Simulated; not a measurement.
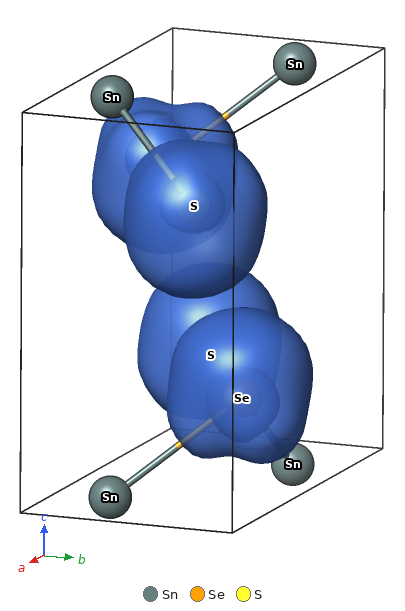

Figure 1: SnSeS. Isosurface of the ELF at 0.7 (blue), seen slightly off an axis. Only the valence region is drawn (cores and ρ < 0.01 e/Å³ removed). Sticks mark near contacts.

Space group P2₁/m; a generated structure, not necessarily the stable one; changed on purpose from its base cell (volume × 0.97, shape and atoms relaxed).

The calculation used DFT PBE, scalar-relativistic, plane waves, PAW.

Core electrons are frozen (PAW), and the valence fields are smoothed inside the atomic spheres.

> Where are the electrons localised?

At this value the surface marks out two regions wrapped around S (the valence shell of each) and two regions wrapped around Se (the valence shell of each), counted in one cell of 6 atoms. Any copies at cell faces, edges or corners count once. Along the contacts the grid gives the following. Sn–S (2.60 Å): the ELF peaks at about 0.85 in the valence shell of S, 0.8 Å from its nucleus, and is about 0.55 at the midpoint. Sn–Se (2.73 Å): the ELF is about 0.60 at the midpoint.

> Metal or insulator at this level of theory?

It is gapped, with a Kohn–Sham gap of 0.84 eV on the k-point mesh, an upper bound to the gap of this method.

Run time: the PBE fixed-volume relaxation behind this (6 atoms in its input) took 4.1 min of wall time on one thread of Intel Xeon at 2.5 GHz (Skylake/Cascade Lake), with a peak memory of 0.64 GiB. Command: `dft run input.yaml --threads 1 --pin off --max-ram 2560MiB --backend cpu --events-out ev --progress --plain --runs-dir out`. The host was shared, so the time is rough. The program was a development build.
